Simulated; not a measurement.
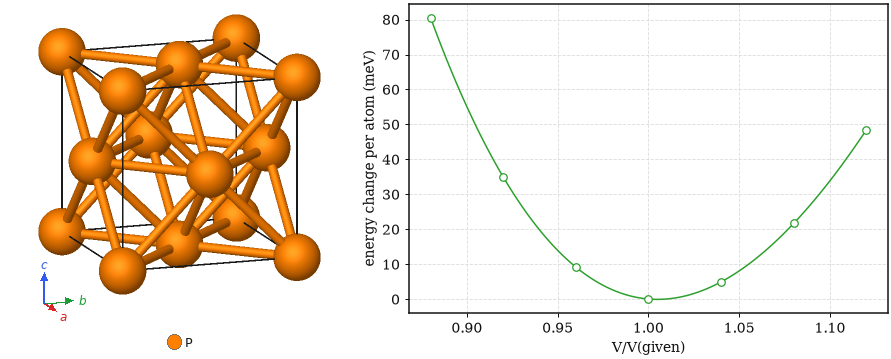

The plot gives the computed energy change per atom against V/V(given) for P, space group Fm-3m (No. 225). The conventional cell is drawn beside the plot.

Structure:
```
P
1.0
     0.00000    1.93755    1.93755
     1.93755    0.00000    1.93755
     1.93755    1.93755    0.00000
P
1
Direct
  0.00000 0.00000 0.00000
```

Method: plane-wave DFT, scalar-relativistic PAW made under PBE with cores redone for the functional, no dispersion; the given relaxed cell is scaled uniformly, energy at zero smearing counts from the unscaled cell, pressure at the given Fermi-Dirac smearing is positive in compression. Level: PBE, no spin polarisation.

- wave cutoff: 420 eV
- smearing width: 0.1 eV
- k mesh: 16×16×16

V(given) is 14.55 Å³/atom.

From this curve and the settings, what does the calculation give for the pressure at the same points?

The pressure falls from 15.60 GPa at V/V(given) 0.88 to −8.33 GPa at 1.12, and changes sign near 1.00.

```csv
V/V(given),pressure (GPa)
0.88,15.60
0.92,9.62
0.96,4.64
1.00,0.44
1.04,-3.08
1.08,-5.99
1.12,-8.33
```

Cost: 7 timed runs behind this (PBE equation of state) needed 1.3 to 2.8 s of wall time each (median 1.9 s), on one thread of Intel Xeon Platinum 8259CL (Skylake/Cascade Lake). Launch command: `dft run input.yaml --threads 1 --pin off --max-ram 3584MiB --backend cpu --events-out ev --progress --plain --runs-dir out`. The hosts were shared, and the program was a development build.
